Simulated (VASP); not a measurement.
System: CdTe, space group F-43m, 2 atoms in the cell, zincblende type.

```
Cd Te
1.0
     0.00000    3.27996    3.27996
     3.27996    0.00000    3.27996
     3.27996    3.27996    0.00000
Cd Te
1 1
Cartesian
  0.0000 0.0000 0.0000
  1.6400 1.6400 1.6400
```

Method: G0W0 on PBE, plane waves, PAW, 4×4×4 k mesh, Gaussian smearing of 0.01 eV (VASP).

What do the quasiparticle corrections do to the gap?

The gap on the mesh goes from 0.64 eV in PBE to 1.66 eV, an opening of 1.02 eV. The valence top moves by −0.69 eV and the conduction bottom by +0.33 eV. A rigid shift does only roughly: within 3 eV of the edges the corrections spread by 0.2 eV among the filled and 0.3 eV among the empty levels.

These values hold for 210 empty bands and a screening cutoff of 120 eV on this mesh, not for the basis limit. Spin-orbit coupling is left out, which matters for Te.

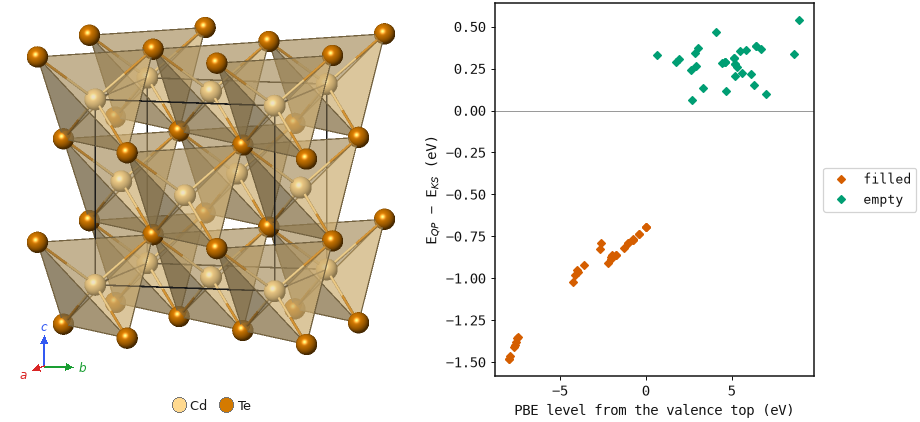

Quasiparticle corrections against the Kohn-Sham levels, at the k points for which they were computed. The structure is drawn too.
